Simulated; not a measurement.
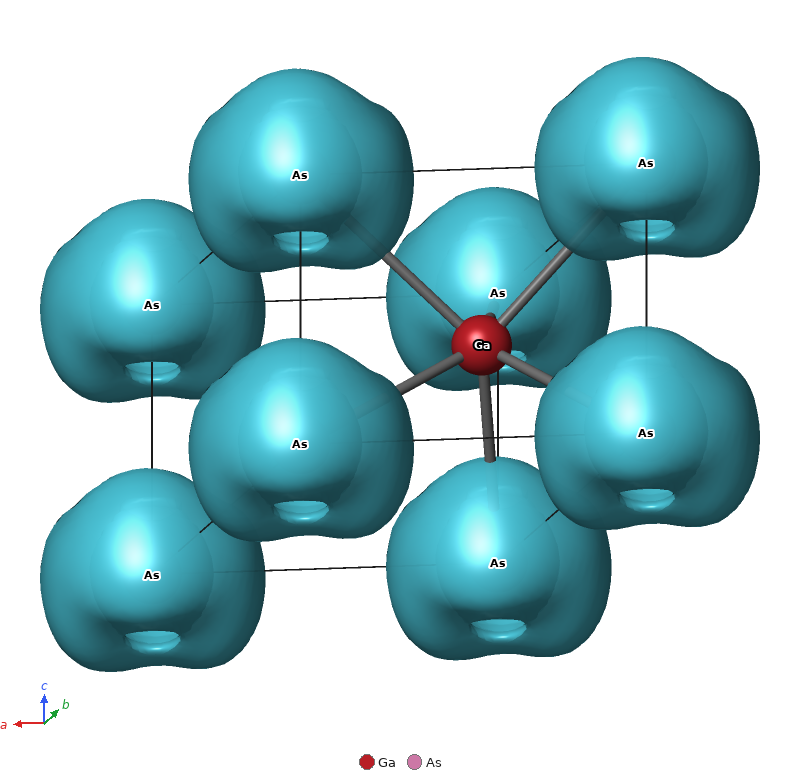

*GaAs. Isosurface of the electron localisation function at 0.6 (cyan), seen at an oblique angle. Only the valence region is drawn (cores and ρ < 0.01 e/Å³ removed). Sticks mark near contacts.*

Space group P-6m2; a cell that goes back to a database of computed crystals (as listed there, or changed since), not necessarily the ambient phase; a generated structure, not necessarily the stable one.

Level of theory: Kohn-Sham DFT of a periodic cell, PBE, built-in PAW.

In a PAW calculation such maps are meaningful between the atoms, not at the nuclei.

Q: What do the ELF domains correspond to?

A: The surface consists of one region wrapped around As (its valence shell), counted in one cell of 2 atoms. Regions shared between cells count once.

Values along some short contacts:
Ga–As (2.74 Å): the ELF is about 0.55 at the midpoint.

Timing: the PBE cell relaxation behind this (2 atoms in its input) took 12 s of wall time on 2 threads of Arm Neoverse V2, with a peak memory of 0.38 GiB. The host was shared with other jobs. The program was a development build.
